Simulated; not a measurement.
```xyz
16
Lattice="-13.1805 0.0000 0.0038 0.0000 3.9785 0.0000 1.2002 0.0000 -6.7805" Properties=species:S:1:pos:R:3 pbc="T T T"
P   -11.9765    0.0000   -6.7565
P    -5.3862    1.9892   -6.7584
As   -5.9948    0.0000   -3.4046
As    0.5955    1.9892   -3.4065
P    -8.9968    1.9892   -5.1072
P    -2.4066    0.0000   -5.1091
As   -9.5746    0.0000   -1.6712
As   -2.9843    1.9892   -1.6731
Ga   -7.1447    0.0000   -1.2099
Ga   -0.5544    1.9892   -1.2118
Ga   -6.6334    1.9892   -4.7157
Ga   -0.0431    0.0000   -4.7176
Ga   -9.6272    0.0000   -6.3067
Ga   -3.0370    1.9892   -6.3086
Ga  -10.1392    1.9892   -3.0136
Ga   -3.5489    0.0000   -3.0155
```

Space group Cm; started from the ordered alloy on zincblende lattice prototype, which need not be the ambient phase.

Method: DFT, PBE, plane waves, PAW.

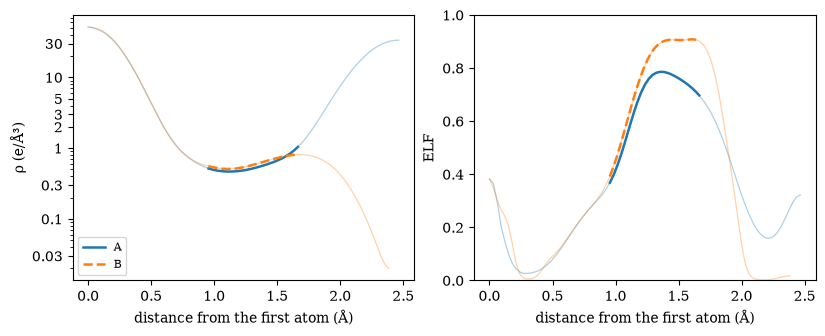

Ga2AsP. Valence electron density and ELF along straight lines between neighbouring atoms. Thin, pale parts lie inside the atomic spheres.

Core electrons are frozen (PAW), and the valence fields are smoothed inside the atomic spheres.

Question: Which curve belongs to which contact (Ga–As and Ga–P)? The first atom named is at distance zero.

Answer: Curve A: Ga–As (2.47 Å): ρ at the midpoint is about 0.49 e/Å³; the ELF peaks at about 0.80 between the atoms: a shared electron pair. Curve B: Ga–P (2.38 Å): the density is about 0.52 e/Å³ at the midpoint; the ELF peaks at about 0.90 in the valence shell of P, 0.8 Å from its nucleus, and is about 0.75 at the midpoint.

Timing: the PBE relaxation behind this (8 atoms in its input) took 97 s (wall time) on 4 threads of Arm Neoverse V2, with a peak memory of 0.77 GiB. The command was `dft run input.yaml --threads 4 --pin off --max-ram 6451MiB --backend cpu --events-out ev --progress --plain --runs-dir out`. The host was shared, and the program was a development build.
